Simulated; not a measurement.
# Band-structure calculation, with input and output: Rb

System: Rb (2 atoms in the cell).
Method: DFT, LDA, PAW with the program's default frozen-core files, scalar-relativistic, no spin polarisation.

Its volume is 0.65 times that of the source entry. It belongs to a series of runs on one base structure; here: volume scaled by 0.65, PAW files. Figures and captions count atoms from 1; the log counts them from 0 in places.

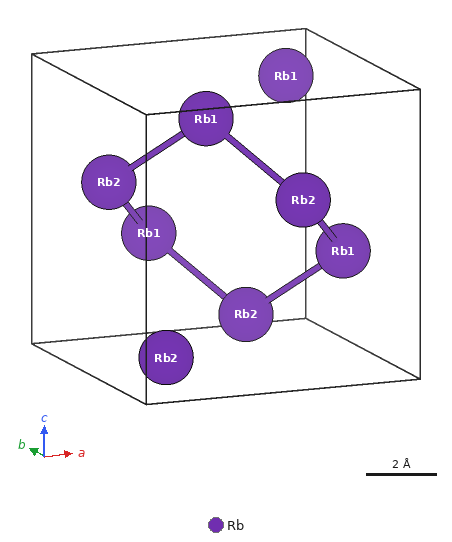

Fig. 1: The structure (ball-and-stick view of the cell 4 times as large as that of the calculation, set on its symmetry axes, seen slightly off an axis; atoms are numbered from 1 in the order of the input). An atom can appear more than once, as a periodic image.

Input:
```yaml
crystal:
  lattice:
    - [0.0, 4.2539283555, 4.2539283555]
    - [4.2539283555, 0.0, 4.2539283555]
    - [4.2539283555, 4.2539283555, 0.0]
  atoms:
    - { symbol: Rb, position: [-0.125, -0.125, -0.125] }
    - { symbol: Rb, position: [0.125, 0.125, 0.125] }
kpoints:
  mp_grid: { grid: [7, 7, 7] }
  band_path:
    path:
      - [0.0, 0.0, 0.0]
      - [0.5, 0.0, 0.5]
      - [0.625, 0.25, 0.625]
      - [0.375, 0.375, 0.75]
      - [0.0, 0.0, 0.0]
      - [0.5, 0.5, 0.5]
      - [0.5, 0.25, 0.75]
      - [0.5, 0.0, 0.5]
    npoints: 8
scf:
  occupations: { method: fermi_dirac, width: 0.08 }
hamiltonian:
  xc: lda
  pseudopotentials: { kind: paw }
output:
  forces: true
  stress: true
  eigenvalues: true
  populations: true
  dos: { projected: true, de: 0.2, e_range: [-14, 8] }
  write_density: true
  write_potential: true
  elf: true
  volumetric_format: npy
```

Run on 1 thread of Arm Neoverse V1, 112 GiB of memory available, shared host.

Launch command:
```bash
dft run input.yaml --threads 1 --pin off --max-ram 2048MiB --backend cpu --events-out ev --progress --plain --runs-dir out
```

What the program printed:
```
Engine: dft, aarch64-unknown-linux-gnu
Pseudopotentials: kind: paw
Pseudopotential: Rb, paw, valence charge 9, recommended cutoff 420 eV (normal), Rb.paw
Functional definition: SPW92
  exchange = slater_x
  correlation = pw_c
Crystal: 2 atoms, lattice volume = 153.957 Å³
Basis set: ecut = 420 eV, 2975 PW (Γ)
Bands: 13, of which v1, the nominal top of the filled ones, is band 9 counted from 1 (8 counted from 0)
Symmetry: 48 space group operations
Space group: Fd-3m (ITA 227), of the structure as read, at distance tolerance 5.4e-5 Å
k-points: 20 of 343
Non-local potential: Rb, projectors of the file, l = 0: 3, l = 1: 2, l = 2: 2
PAW form: soft (Blöchl's): semilocal exchange-correlation on the pseudo side does not see the compensation charge
PAW frozen core: Rb, regenerated for the run's functional, and the local potential with it (the file was generated under x = pbe(κ = 0.804, μ = 0.2195149727645171), c = pbe(β = 0.06672455060314922))
PAW one-centre angular grid: Rb, 110 points (default); XC on 64 Gauss nodes
Initial density: superposition of atomic densities (neutral atoms: chi_scale 0, normalization atom), corrected by the library's trained network
Initial wavefunctions: pseudopotential atomic-orbital guess
Functional: x = slater, c = lda
SCF iter   1: F=—  HF=-6340.764469 eV  |F-HF|=—  |Δ(HF+E_count)|=         —  Δρ=2.86e-3  dr2=6.05e-3  ethr=1.77e-3  ⟨swp⟩=6.7  Hψ=1679  notcnv=0
preconditioner: auto → Kerker (q_TF=auto, 1.908 Å⁻¹)  [metal: Δε(μ)=0.148 eV  Ē_g=2.249 eV  σ=0.080 eV  W_gap=0.43  n_scr=14 (ndim 8)  ℏωp=4.2 eV  f_vac=0.000  D(μ)=1.79/eV (n_scr^D=8)]
SCF iter   2: F=—  HF=-6340.764063 eV  |F-HF|=—  |Δ(HF+E_count)|=   4.06e-4  Δρ=1.52e-3  dr2=2.11e-3  ethr=3.36e-5  ⟨swp⟩=2.2  Hψ=542  notcnv=0
SCF iter   3: F=—  HF=-6340.763840 eV  |F-HF|=—  |Δ(HF+E_count)|=   2.22e-4  Δρ=1.92e-4  dr2=8.84e-5  ethr=1.17e-5  ⟨swp⟩=1.9  Hψ=283  notcnv=0
SCF iter   4: F=—  HF=-6340.763946 eV  |F-HF|=—  |Δ(HF+E_count)|=   1.06e-4  Δρ=6.67e-5  dr2=6.48e-6  ethr=4.91e-7  ⟨swp⟩=2.6  Hψ=449  notcnv=0
SCF iter   5: F=—  HF=-6340.763951 eV  |F-HF|=—  |Δ(HF+E_count)|=   5.10e-6  Δρ=2.33e-5  dr2=2.09e-6  ethr=3.60e-8  ⟨swp⟩=2.0  Hψ=284  notcnv=0
SCF iter   6: F=—  HF=-6340.763952 eV  |F-HF|=—  |Δ(HF+E_count)|=   5.30e-7  Δρ=8.84e-6  dr2=3.10e-7  ethr=1.16e-8  ⟨swp⟩=2.0  Hψ=284  notcnv=0
SCF iter   7: F=-6340.763951 eV  HF=-6340.763951 eV  |F-HF|=6.33e-10  |Δ(HF+E_count)|=   5.62e-8  Δρ=2.58e-6  dr2=1.27e-8  ethr=5.56e-10  ⟨swp⟩=9.9  Hψ=1865  notcnv=0
SCF 1 converged in 7 iterations: F = -6340.763951 eV  dr2 = 1.27e-8
  greatest PAW one-centre occupation: 0.976 electrons in one spin orbital (limit 2), on the Rb atom at site 1 (counted from 0), in its partial waves of l = 0
```

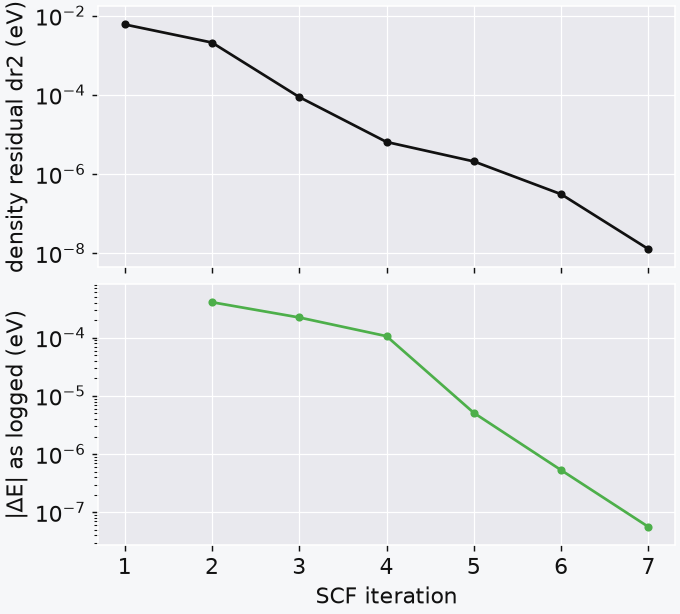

Fig. 2: Convergence of the self-consistent field: density residual dr2 and size of the energy change against the SCF iteration. The residual falls at every step.

```
NSCF: frozen V_eff on 57 k-points
SCF converged after 7 iterations
Free energy (F): -6340.763951 eV
Harris-Foulkes:  -6340.763951 eV  (|F-HF|=6.33e-10)
Internal energy: -6340.726164 eV  (E = F + TS)
E sigma→0 (E₀):  -6340.745058 eV
Entropy (-TS):   -0.037787 eV (-18.894 meV/atom)
Fermi energy:    2.624913 eV
--- Per-component energies (eV) ---
  E_band       = -234.886403
  E_kinetic    = 382.854253
  E_local      = -1453.757533  (includes V_loc(G=0)·N_el)
  E_nonlocal   = 356.803830
  E_hartree    = 414.220112
  E_xc         = -255.457858
  E_vxc        = -269.273918  (∫ρ·V_xc dr)
  E_paw        = -5047.436846  (= ΣΔE_a)
  E_vpaw       = -79.950206  (= ΣTr[D̂ρ^β])
  E_aug_tail   = -0.000003  (compensation charges beyond the density's cutoff)
  E_ewald      = -738.494637
  E_core_change = 0.542518  (= ΣΔE_core)
  E_smearing   = -0.037787  (= −TS)
  E_closure    = 0.000000  (closes the sum)
  Σ components = -6340.763951   (vs F -6340.763951, Δ=0.00e0)
--- Forces (eV/Å), atoms counted from 1 ---
  atom   1  Rb     0.00000000    -0.00000000     0.00000000
  atom   2  Rb    -0.00000000     0.00000000    -0.00000000
  max |Σ_I F_I| component: 1.85e-17 eV/Å
--- Stress (GPa, compression-positive) ---
        1.035762       0.000000      -0.000000
        0.000000       1.035762      -0.000000
        0.000000       0.000000       1.035762
  P = ⅓ Tr σ = 1.0358 GPa (10.358 kbar)
--- Band table (eV; the first three rows and the last of 20) ---
  k-point 0: bands = ["-26.8872", "-26.7531", "-11.1219", "-11.1219", "-11.1219", "-10.7323", "-10.7323", "-10.7323", "0.3396", "4.6272", "4.6272", "4.9151", "4.9151"]
  k-point 1: bands = ["-26.8824", "-26.7580", "-11.1322", "-11.1322", "-11.1240", "-10.7336", "-10.7216", "-10.7216", "0.5080", "4.4404", "4.4404", "4.5924", "5.1367"]
  k-point 2: bands = ["-26.8696", "-26.7709", "-11.1536", "-11.1536", "-11.1298", "-10.7351", "-10.6993", "-10.6993", "0.9845", "3.6740", "4.2759", "4.2759", "4.9236"]
  k-point 19: bands = ["-26.8297", "-26.8111", "-11.2314", "-11.2120", "-10.9788", "-10.8909", "-10.6408", "-10.6252", "2.7182", "2.9559", "3.0027", "3.7115", "4.8013"]
--- Löwdin populations: 2 sites ---
  site symbol       q [e]
     0     Rb      8.9221
     1     Rb      8.9221
  spilling = 0.008658 (of n_electrons = 18.000000)
```

File dos.tsv:
```
# E-E_F[eV]	g_bin_mean(E)[states/eV]	N(E)
# format = dft-dos/2
# fermi_ev = 2.624913
# fermi_mp_grid = 7 7 7
# fermi_mp_shift = 0 0 0
# tetrahedron_fermi_ev = 2.645100
# g_bin_mean(E): the states in a bin one row spacing wide, centred on E, divided by that spacing. States that the method places at a single energy (under output.dos.method: tetrahedron, those of a tetrahedron whose four corners have one energy) are counted whole in the row whose bin holds that energy (on the edge of two bins, in the lower row). The sum of g_bin_mean over a run of rows, times the row spacing, is the number of states from half a spacing under the first of them to half a spacing over the last (a plain sum, not the trapezoid rule).
-14.000000	0.000000e0	4.000000e0
-13.800000	2.352003e1	7.130272e0
-13.600000	7.955580e0	9.931182e0
-13.400000	1.349072e1	1.153092e1
-13.200000	1.503368e1	1.600000e1
-13.000000	0.000000e0	1.600000e1
-12.800000	0.000000e0	1.600000e1
-12.600000	0.000000e0	1.600000e1
-12.400000	0.000000e0	1.600000e1
-12.200000	0.000000e0	1.600000e1
-12.000000	0.000000e0	1.600000e1
-11.800000	0.000000e0	1.600000e1
-11.600000	0.000000e0	1.600000e1
-11.400000	0.000000e0	1.600000e1
-11.200000	0.000000e0	1.600000e1
-11.000000	0.000000e0	1.600000e1
-10.800000	0.000000e0	1.600000e1
-10.600000	0.000000e0	1.600000e1
-10.400000	0.000000e0	1.600000e1
-10.200000	0.000000e0	1.600000e1
-10.000000	0.000000e0	1.600000e1
-9.800000	0.000000e0	1.600000e1
-9.600000	0.000000e0	1.600000e1
-9.400000	0.000000e0	1.600000e1
-9.200000	0.000000e0	1.600000e1
-9.000000	0.000000e0	1.600000e1
-8.800000	0.000000e0	1.600000e1
-8.600000	0.000000e0	1.600000e1
-8.400000	0.000000e0	1.600000e1
-8.200000	0.000000e0	1.600000e1
-8.000000	0.000000e0	1.600000e1
-7.800000	0.000000e0	1.600000e1
-7.600000	0.000000e0	1.600000e1
-7.400000	0.000000e0	1.600000e1
-7.200000	0.000000e0	1.600000e1
-7.000000	0.000000e0	1.600000e1
-6.800000	0.000000e0	1.600000e1
-6.600000	0.000000e0	1.600000e1
-6.400000	0.000000e0	1.600000e1
-6.200000	0.000000e0	1.600000e1
-6.000000	0.000000e0	1.600000e1
-5.800000	0.000000e0	1.600000e1
-5.600000	0.000000e0	1.600000e1
-5.400000	0.000000e0	1.600000e1
-5.200000	0.000000e0	1.600000e1
-5.000000	0.000000e0	1.600000e1
-4.800000	0.000000e0	1.600000e1
-4.600000	0.000000e0	1.600000e1
-4.400000	0.000000e0	1.600000e1
-4.200000	0.000000e0	1.600000e1
-4.000000	0.000000e0	1.600000e1
-3.800000	0.000000e0	1.600000e1
-3.600000	0.000000e0	1.600000e1
-3.400000	0.000000e0	1.600000e1
-3.200000	0.000000e0	1.600000e1
-3.000000	0.000000e0	1.600000e1
-2.800000	0.000000e0	1.600000e1
-2.600000	0.000000e0	1.600000e1
-2.400000	0.000000e0	1.600000e1
-2.200000	1.121906e-1	1.600227e1
-2.000000	3.301482e-1	1.605160e1
-1.800000	4.950186e-1	1.613432e1
-1.600000	6.050597e-1	1.624493e1
-1.400000	7.357268e-1	1.637862e1
-1.200000	8.653451e-1	1.653899e1
-1.000000	1.033931e0	1.672573e1
-0.800000	1.315647e0	1.696322e1
-0.600000	1.428068e0	1.723431e1
-0.400000	1.189876e0	1.750736e1
-0.200000	1.154289e0	1.773810e1
0.000000	1.326472e0	1.797165e1
0.200000	2.384107e0	1.830840e1
0.400000	2.905336e0	1.895463e1
0.600000	2.507339e0	1.940418e1
0.800000	2.946173e0	1.998645e1
1.000000	2.873912e0	2.054610e1
1.200000	3.416242e0	2.119203e1
1.400000	3.357326e0	2.186722e1
1.600000	5.545117e0	2.270082e1
1.800000	2.335596e0	2.358866e1
2.000000	3.848280e0	2.406327e1
2.200000	5.758487e0	2.507519e1
2.400000	1.527169e0	2.593929e1
2.600000	3.144163e-3	2.600000e1
2.800000	0.000000e0	2.600000e1
3.000000	0.000000e0	2.600000e1
3.200000	0.000000e0	2.600000e1
3.400000	0.000000e0	2.600000e1
3.600000	0.000000e0	2.600000e1
3.800000	0.000000e0	2.600000e1
4.000000	0.000000e0	2.600000e1
4.200000	0.000000e0	2.600000e1
4.400000	0.000000e0	2.600000e1
4.600000	0.000000e0	2.600000e1
4.800000	0.000000e0	2.600000e1
5.000000	0.000000e0	2.600000e1
5.200000	0.000000e0	2.600000e1
5.400000	0.000000e0	2.600000e1
5.600000	0.000000e0	2.600000e1
5.800000	0.000000e0	2.600000e1
6.000000	0.000000e0	2.600000e1
6.200000	0.000000e0	2.600000e1
6.400000	0.000000e0	2.600000e1
6.600000	0.000000e0	2.600000e1
6.800000	0.000000e0	2.600000e1
7.000000	0.000000e0	2.600000e1
7.200000	0.000000e0	2.600000e1
7.400000	0.000000e0	2.600000e1
7.600000	0.000000e0	2.600000e1
7.800000	0.000000e0	2.600000e1
8.000000	0.000000e0	2.600000e1
```

File populations.tsv:
```
# site	symbol	l	j	q
# orbitals = lowdin
# n_electrons = 18.000000
# spilling = 0.008658
0	Rb	0_4S	-	1.968622
0	Rb	0_5S	-	0.968869
0	Rb	1_4P	-	5.984587
1	Rb	0_4S	-	1.968622
1	Rb	0_5S	-	0.968869
1	Rb	1_4P	-	5.984587
```

File rho_z.tsv:
```
# z_ang	rho[e/angstrom^3]
# format = dft-planar-average/11
# lattice	0.000000000	4.253928356	4.253928356
# lattice	4.253928356	0.000000000	4.253928356
# lattice	4.253928356	4.253928356	0.000000000
# sites	2
# site	37	-1.063482089	-1.063482089	-1.063482089
# site	37	1.063482089	1.063482089	1.063482089
0.000000	2.226062e-1
0.133688	2.222536e-1
0.267376	2.207249e-1
0.401064	2.172537e-1
0.534752	2.119306e-1
0.668440	2.058908e-1
0.802128	2.000962e-1
0.935816	1.938894e-1
1.069505	1.848840e-1
1.203193	1.705017e-1
1.336881	1.499230e-1
1.470569	1.248858e-1
1.604257	9.881577e-2
1.737945	7.512288e-2
1.871633	5.590880e-2
2.005321	4.168333e-2
2.139009	3.184542e-2
2.272697	2.535067e-2
2.406385	2.118113e-2
2.540073	1.855412e-2
2.673761	1.694707e-2
2.807449	1.603288e-2
2.941138	1.561926e-2
3.074826	1.561926e-2
3.208514	1.603288e-2
3.342202	1.694707e-2
3.475890	1.855412e-2
3.609578	2.118113e-2
3.743266	2.535067e-2
3.876954	3.184542e-2
4.010642	4.168333e-2
4.144330	5.590880e-2
4.278018	7.512288e-2
4.411706	9.881577e-2
4.545394	1.248858e-1
4.679082	1.499230e-1
4.812771	1.705017e-1
4.946459	1.848840e-1
5.080147	1.938894e-1
5.213835	2.000962e-1
5.347523	2.058908e-1
5.481211	2.119306e-1
5.614899	2.172537e-1
5.748587	2.207249e-1
5.882275	2.222536e-1
```

File v_z.tsv:
```
# z_ang	v_es[eV]	v_tot[eV]
# format = dft-planar-average/11
# xc	lda
# density_cutoff_ev	1680
# datasets	Rb=:simpson_from_first_knot:soft:shift=-1844931
# lattice	0.000000000	4.253928356	4.253928356
# lattice	4.253928356	0.000000000	4.253928356
# lattice	4.253928356	4.253928356	0.000000000
# sites	2
# site	37	-1.063482089	-1.063482089	-1.063482089
# site	37	1.063482089	1.063482089	1.063482089
0.000000	-2.249863e0	-1.003644e1
0.133688	-2.432342e0	-1.020618e1
0.267376	-2.906386e0	-1.064036e1
0.401064	-3.485350e0	-1.114961e1
0.534752	-3.952160e0	-1.151662e1
0.668440	-4.139854e0	-1.157729e1
0.802128	-3.965699e0	-1.125219e1
0.935816	-3.413780e0	-1.052604e1
1.069505	-2.525481e0	-9.438358e0
1.203193	-1.404335e0	-8.092314e0
1.336881	-1.946940e-1	-6.636480e0
1.470569	9.519625e-1	-5.230503e0
1.604257	1.919916e0	-3.999421e0
1.737945	2.662162e0	-2.998717e0
1.871633	3.203287e0	-2.211647e0
2.005321	3.605637e0	-1.583555e0
2.139009	3.922200e0	-1.067823e0
2.272697	4.173288e0	-6.478803e-1
2.406385	4.365421e0	-3.184373e-1
2.540073	4.510525e0	-6.704211e-2
2.673761	4.615629e0	1.149198e-1
2.807449	4.684020e0	2.327976e-1
2.941138	4.717775e0	2.906629e-1
3.074826	4.717775e0	2.906629e-1
3.208514	4.684020e0	2.327976e-1
3.342202	4.615629e0	1.149198e-1
3.475890	4.510525e0	-6.704211e-2
3.609578	4.365421e0	-3.184373e-1
3.743266	4.173288e0	-6.478803e-1
3.876954	3.922200e0	-1.067823e0
4.010642	3.605637e0	-1.583555e0
4.144330	3.203287e0	-2.211647e0
4.278018	2.662162e0	-2.998717e0
4.411706	1.919916e0	-3.999421e0
4.545394	9.519625e-1	-5.230503e0
4.679082	-1.946940e-1	-6.636480e0
4.812771	-1.404335e0	-8.092314e0
4.946459	-2.525481e0	-9.438358e0
5.080147	-3.413780e0	-1.052604e1
5.213835	-3.965699e0	-1.125219e1
5.347523	-4.139854e0	-1.157729e1
5.481211	-3.952160e0	-1.151662e1
5.614899	-3.485350e0	-1.114961e1
5.748587	-2.906386e0	-1.064036e1
5.882275	-2.432342e0	-1.020618e1
```

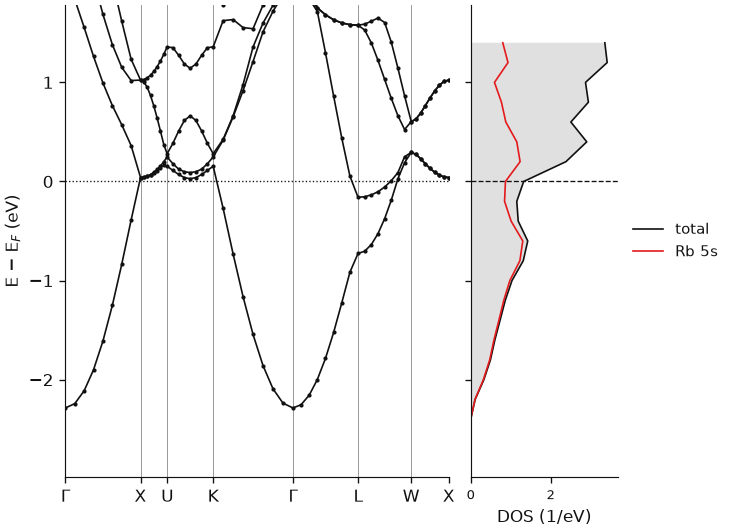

Fig. 3: Band structure along Γ–X–U–K–Γ–L–W–X and density of states (projected on Löwdin-orthogonalised atomic shells), with energies from the Fermi level. Bands cross the Fermi level: a metal at this level of theory.

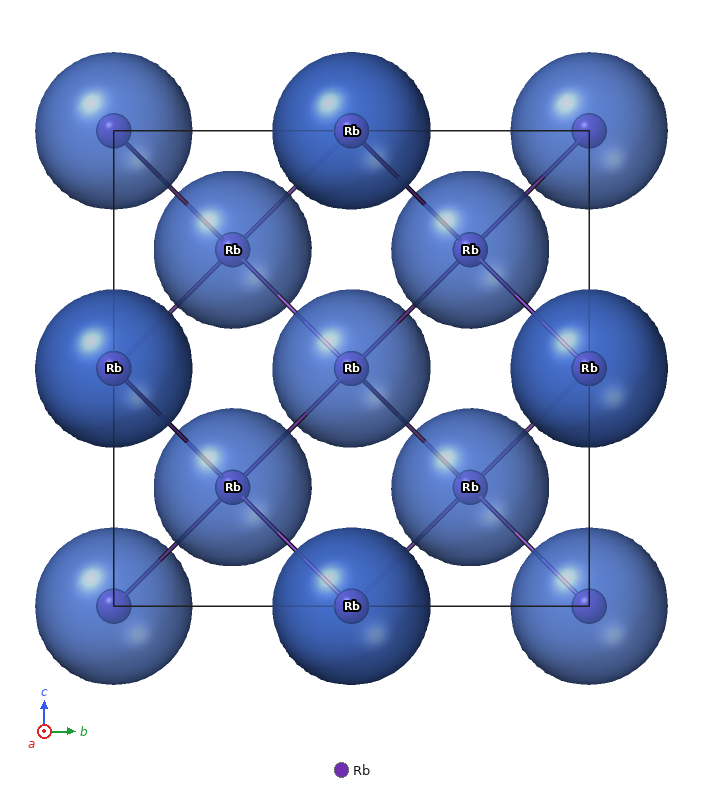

Fig. 4: Isosurface of the valence pseudo-density at 0.1 e/Å³ (blue), seen along the a axis. Sticks mark near contacts. The outline is the cell set on symmetry axes. At this value the density breaks into separate islands; it holds about 85 % of the electrons treated as valence (semicore included). It is pinched off along the Rb–Rb (3.68 Å) contacts. On the grid the lowest density along these lines, outside the cores, is 0.04 e/Å³ (Rb–Rb, 3.68 Å). The plotted fields are those of the smooth pseudo-waves, so they aren't physical inside the PAW spheres.

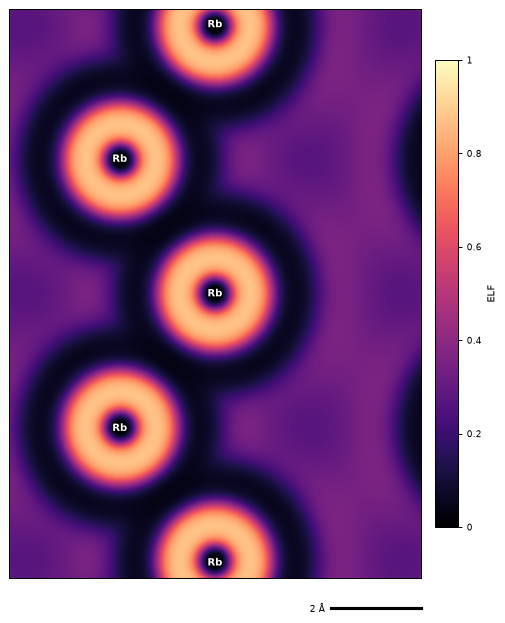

Fig. 5: ELF on the (011) plane of the conventional cell. The section cuts through Rb sites. Rb–Rb (3.68 Å): the ELF is about 0.05 at the midpoint; no localised pair between them. The strong features right at Rb lie inside the PAW spheres (semicore, d or f shells) and say nothing about bonding.

Key numbers:

| quantity | value |
| --- | --- |
| outcome | converged |
| space group (tolerance 0.01 Å) | Fd-3m (227) |
| electrons treated | 18 |
| free energy | −6340.7640 eV |
| Fermi energy | 2.625 eV |
| pressure | 1.04 GPa |
| electronic character | metal |
| largest force (length of the vector) | under 0.001 eV/Å |
| wall time | 5.4 s |
| peak memory | 0.34 GiB |
